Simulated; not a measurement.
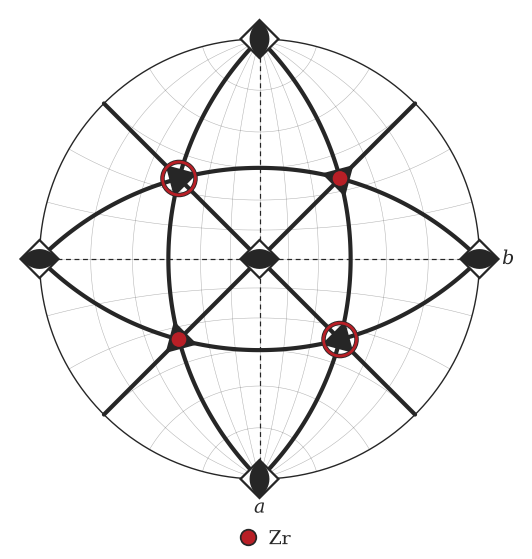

Directions from one oxygen atom at (1/4, 3/4, 3/4) to its bonded neighbours, in stereographic projection down c (filled: above the plane of the page or in it, open: below). Crystal: ZrO2, the input geometry of an electronic-structure calculation (not necessarily at equilibrium); the starting structure was generated, so it need not be a known form of this composition. The drawing is computed from the coordinates (standard cell, symmetry found to 0.002 Å).

Neighbours are counted up to 2.82 Å for Zr. The symmetry elements of the site are drawn in: heavy lines are mirror planes (a heavy rim: a mirror in the plane of the page); lens, triangle, square and hexagon are 2-, 3-, 4- and 6-fold axes, a lens in an open square is −4, a triangle in an open hexagon −6; thin dashed diameters join the ends of axes that lie in the page; a small open circle marks inversion.

```
CELL_PARAMETERS angstrom
5.08943 0.00000 0.00000
0.00000 5.08943 0.00000
0.00000 0.00000 5.08943
ATOMIC_POSITIONS crystal
Zr 0.00000 0.00000 0.00000
O 0.25000 0.75000 0.75000
O 0.25000 0.25000 0.75000
Zr 0.00000 0.50000 0.50000
O 0.25000 0.25000 0.25000
O 0.25000 0.75000 0.25000
Zr 0.50000 0.00000 0.50000
O 0.75000 0.75000 0.25000
O 0.75000 0.25000 0.25000
Zr 0.50000 0.50000 0.00000
O 0.75000 0.25000 0.75000
O 0.75000 0.75000 0.75000
```

How many neighbours are there, and at what angles?

4: 4 Zr at 2.20 Å. Angles between bonds: 109° (6×).

What is the site's symmetry in the crystal?

Point group -43m (Td), order 24: three −4 axes, four threefold axes, six mirror planes. In No. 225, Fm-3m this is Wyckoff position 8c.

The PBE single point behind this (3 atoms in its input) took 3 s of wall time on 2 threads (processor not recorded). Command: `dft run input.yaml --threads 2 --pin off --max-ram 2211MiB --backend cpu --events-out ev --progress --plain --runs-dir out`. The program was a development build.
